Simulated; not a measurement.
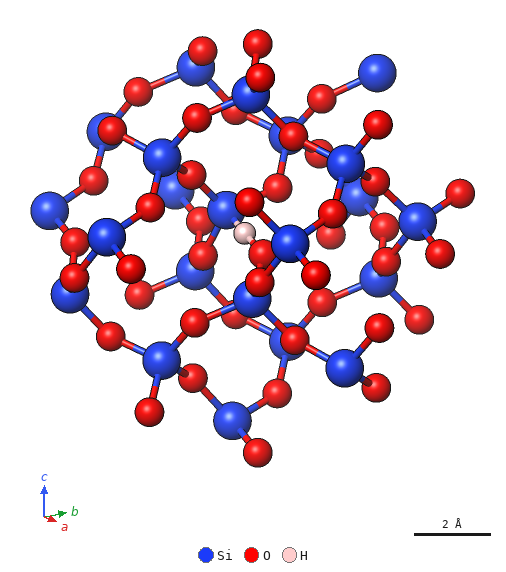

This is the input geometry for a relaxation of a defect cell of composition Si$_{54}$O$_{108}$H (cell charge −1). A ball-and-stick model of the atoms within 5.8 Å of the atom that moves most (axes of the cell of the calculation (origin shifted)), seen slightly off an axis.

Level of theory: DFT, PBEsol, PAW, plane waves.

Set-up: plane-wave cutoff 420 eV; k-point mesh 1 × 1 × 1; mesh shifted by (0.25, 0.25, 0.25); no spin polarisation; atoms relaxed in a fixed cell; force threshold 0.03 eV/Å; at most 80 steps.

```
CELL_PARAMETERS angstrom
14.85246 0.00000 0.00000
-7.42623 12.86261 0.00000
0.00000 0.00000 10.88588
ATOMIC_POSITIONS crystal
Si 0.15646 0.99893 0.16640
Si 0.15574 0.99913 0.66652
Si 0.15480 0.33503 0.16546
Si 0.16031 0.33394 0.66630
Si 0.15441 0.66477 0.16636
Si 0.15937 0.66725 0.66691
Si 0.48967 0.99919 0.16732
Si 0.49149 0.00178 0.66556
Si 0.48982 0.33265 0.17106
Si 0.49025 0.33361 0.66748
Si 0.49001 0.66579 0.16713
Si 0.48952 0.66484 0.67082
Si 0.82301 0.00064 0.16859
Si 0.82497 0.00288 0.66846
Si 0.82306 0.33300 0.17009
Si 0.82451 0.33595 0.66991
Si 0.82407 0.66420 0.16743
Si 0.82359 0.66721 0.66694
Si 0.00122 0.15678 0.33222
Si 0.00376 0.15726 0.83267
Si 0.00096 0.48926 0.33474
Si 0.99999 0.49080 0.83244
Si 0.00395 0.82222 0.33263
Si 0.00320 0.82470 0.83227
Si 0.33606 0.16062 0.32933
Si 0.33445 0.15635 0.83246
Si 0.33357 0.49104 0.33560
Si 0.33626 0.49172 0.83456
Si 0.33437 0.82592 0.32819
Si 0.33364 0.82304 0.83404
Si 0.66711 0.15671 0.33186
Si 0.67025 0.15897 0.83555
Si 0.66980 0.49011 0.33397
Si 0.66646 0.48814 0.83340
Si 0.66649 0.82439 0.33248
Si 0.66671 0.82064 0.83526
Si 0.17839 0.17668 0.99845
Si 0.17889 0.17771 0.49992
Si 0.17439 0.50827 0.00201
Si 0.17481 0.50983 0.49934
Si 0.17682 0.84238 0.99657
Si 0.17812 0.84435 0.49905
Si 0.50922 0.17772 0.00055
Si 0.51148 0.17860 0.50062
Si 0.50936 0.51025 0.00046
Si 0.48491 0.50515 0.51225
Si 0.51082 0.84302 0.00197
Si 0.50890 0.84413 0.49742
Si 0.84293 0.17812 0.00023
Si 0.84229 0.17582 0.49954
Si 0.84431 0.51220 0.99899
Si 0.84533 0.51138 0.49919
Si 0.84344 0.84234 0.99866
Si 0.84368 0.84721 0.50223
O 0.13589 0.08594 0.10879
O 0.13667 0.08807 0.60405
O 0.13584 0.42008 0.10578
O 0.13779 0.42284 0.60837
O 0.13788 0.75475 0.10584
O 0.13886 0.75445 0.60712
O 0.46896 0.08636 0.10708
O 0.47112 0.08844 0.60933
O 0.47023 0.42375 0.11048
O 0.47004 0.42030 0.60794
O 0.47394 0.75341 0.10667
O 0.47011 0.75678 0.60924
O 0.80606 0.08995 0.10679
O 0.80082 0.08844 0.61052
O 0.80513 0.42398 0.10434
O 0.80499 0.42230 0.60657
O 0.80663 0.75532 0.10227
O 0.80248 0.75449 0.60603
O 0.24512 0.05098 0.27238
O 0.24411 0.04688 0.77664
O 0.24662 0.38366 0.27649
O 0.24436 0.38140 0.77312
O 0.24436 0.71864 0.27509
O 0.24294 0.71331 0.77536
O 0.57438 0.04729 0.27226
O 0.57892 0.04911 0.77050
O 0.57673 0.38090 0.27311
O 0.58135 0.38465 0.77485
O 0.57844 0.71537 0.27288
O 0.57782 0.71450 0.77086
O 0.91002 0.04763 0.27800
O 0.91018 0.04856 0.77328
O 0.91285 0.38231 0.27314
O 0.91284 0.38533 0.77629
O 0.91227 0.71595 0.27530
O 0.90931 0.71361 0.77234
O 0.28530 0.19681 0.44106
O 0.28460 0.19446 0.93785
O 0.28238 0.52867 0.44182
O 0.28633 0.52811 0.94268
O 0.28454 0.86005 0.43932
O 0.28273 0.85993 0.93956
O 0.61821 0.19438 0.44114
O 0.62043 0.19503 0.93623
O 0.63570 0.53412 0.42988
O 0.61654 0.52865 0.94067
O 0.61752 0.86165 0.44154
O 0.61593 0.86213 0.94098
O 0.95332 0.19578 0.43978
O 0.95260 0.19722 0.94174
O 0.95274 0.53080 0.44043
O 0.95153 0.52658 0.94275
O 0.94763 0.85968 0.44164
O 0.95413 0.86358 0.93784
O 0.08789 0.13609 0.39184
O 0.08653 0.13598 0.89039
O 0.08888 0.47154 0.39044
O 0.08954 0.46964 0.89131
O 0.08854 0.80234 0.38944
O 0.08969 0.80473 0.89538
O 0.42099 0.13427 0.39002
O 0.42352 0.13622 0.88914
O 0.42254 0.47163 0.39298
O 0.42157 0.47093 0.89405
O 0.42412 0.80740 0.39391
O 0.41957 0.80359 0.89092
O 0.75598 0.13912 0.39191
O 0.75544 0.13454 0.89334
O 0.75676 0.47076 0.39376
O 0.75649 0.47254 0.89450
O 0.75509 0.80425 0.39354
O 0.75628 0.80614 0.89355
O 0.04837 0.24425 0.22380
O 0.05093 0.24597 0.72678
O 0.04826 0.57796 0.22886
O 0.05177 0.58080 0.72513
O 0.04947 0.91187 0.22480
O 0.04746 0.91095 0.73161
O 0.38259 0.24689 0.22202
O 0.38533 0.24952 0.72598
O 0.38224 0.57561 0.22621
O 0.38110 0.57642 0.72532
O 0.38392 0.90822 0.22833
O 0.38213 0.91069 0.72824
O 0.71411 0.24473 0.22735
O 0.71621 0.24600 0.72665
O 0.71997 0.57984 0.22846
O 0.71403 0.57867 0.72598
O 0.71514 0.90938 0.22756
O 0.71345 0.90919 0.72786
O 0.19349 0.28401 0.06070
O 0.19706 0.28516 0.56094
O 0.19794 0.61820 0.06146
O 0.19574 0.61540 0.56029
O 0.19596 0.95170 0.06290
O 0.19440 0.95140 0.56039
O 0.52843 0.28328 0.05993
O 0.53081 0.28461 0.56099
O 0.53096 0.61826 0.05540
O 0.53004 0.61962 0.55769
O 0.52814 0.94935 0.06019
O 0.52680 0.94980 0.55906
O 0.86199 0.28379 0.05890
O 0.86415 0.28604 0.56372
O 0.86199 0.61764 0.06099
O 0.86035 0.61640 0.56010
O 0.86499 0.95397 0.06202
O 0.86340 0.95043 0.55917
H 0.56309 0.51826 0.46865
```

Q: Where does the relaxation end?

A: The atom that moves furthest is H163 (1.94 Å roughly along [0 1 3]). Largest moves by element: H 1.94 Å, O 0.55 Å, Si 0.43 Å. The lattice vectors keep their values. Among the contacts that change: O99–H163 1.069 → 2.335 Å, Si46–O99 2.245 → 1.683 Å, Si46–H163 1.177 → 1.520 Å, Si46–O117 1.527 → 1.753 Å. New near contacts form, among them: Si46–O99 (2.25 → 1.68 Å). Near contacts open, among them: O99–H163 (1.07 → 2.34 Å). Bond angles that change, for instance: O117–Si46–H163 95.7° → 172.6°, O64–Si46–O117 119.1° → 89.3°, Si10–O64–Si46 155.8° → 128.2°. After 50 geometry steps the energy has fallen by 12.350 eV per cell of the calculation. Largest force component: 8.3 eV/Å at the start, 0.03 eV/Å at the end. The run took 2.4 min on 1 × NVIDIA GB300 Max-Q with 8 threads of Arm Neoverse-V2, peak memory 2.4 GiB.

After the run, drawn alike:

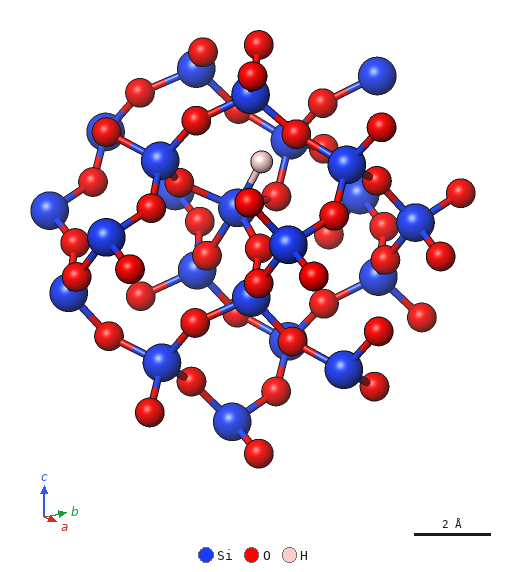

Limits of the set-up: the cell is charged, on a uniform background, and energies carry no finite-size correction.
